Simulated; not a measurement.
System: SrCl2, space group R-3m (No. 166), 3 atoms in the primitive cell, relaxed with r2SCAN+rVV10; a = 4.916 Å, b = 4.916 Å, c = 4.916 Å, α = 59.96°, β = 59.96°, γ = 59.96°. Starting point: HSE06, built-in PAW set, no spin polarisation, no spin-orbit coupling, 4×4×4 k mesh, 420 eV cutoff, fixed occupations. Many-body step: G0W0 with empty bands 315, screening cutoff 140 eV and frequency treatment contour deformation.

In HSE06 the smallest gap over these k points is 6.67 eV, with direct gaps of 6.82 eV at F, 7.04 eV at Γ and 7.70 eV at B.

### What does G0W0 give?

Over the k points that were corrected, the smallest gap goes from 6.67 eV in HSE06 (F to Γ) to 8.09 eV in G0W0 (F to Γ), a change of +1.42 eV (+21 %). Counted from the valence top, the lowest empty level moves by +1.67 eV at F, +1.42 eV at Γ and +1.70 eV at B; over the 11 points that were corrected the shifts run from +1.42 to +1.93 eV: a spread of 0.51 eV on a mean of 1.69 eV, so one scissor shift doesn't describe this level. The top filled level also moves against the valence top, by −0.09 eV at L. The quasiparticle weight (renormalisation factor) lies between 0.82 and 0.87 for the top filled and first empty levels.

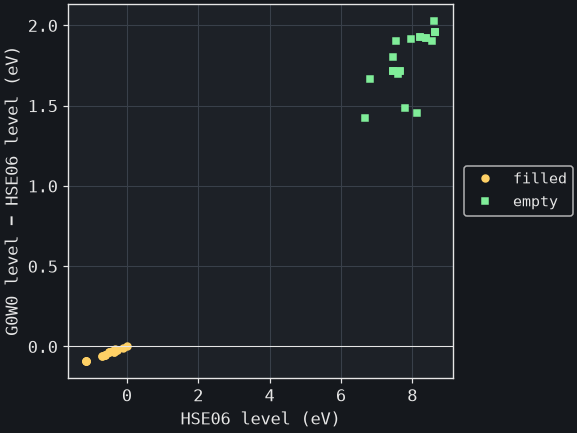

Change of each level from HSE06 to G0W0 against its HSE06 energy, both sets counted from their own valence top.

| k point | HSE06 direct gap (eV) | G0W0 direct gap (eV) |
| --- | --- | --- |
| F | 6.82 | 8.49 |
| Γ | 7.04 | 8.50 |
| B | 7.70 | 9.41 |

The PAW data sets were made with another functional. The cell was built by a generator and needn't be a form met in nature. Bands, cutoffs and mesh are finite, so these values aren't at the basis limit.

Run time: the run behind this (3 atoms in its input) needed 5.8 min of wall time on 2 threads of Arm Neoverse V1, with a peak memory of 1.4 GiB. The command was `dft run input.yaml --threads 2 --pin off --max-ram 3686MiB --backend cpu --events-out ev --progress --plain --runs-dir out`. The host was shared with other jobs. The program was a development build.
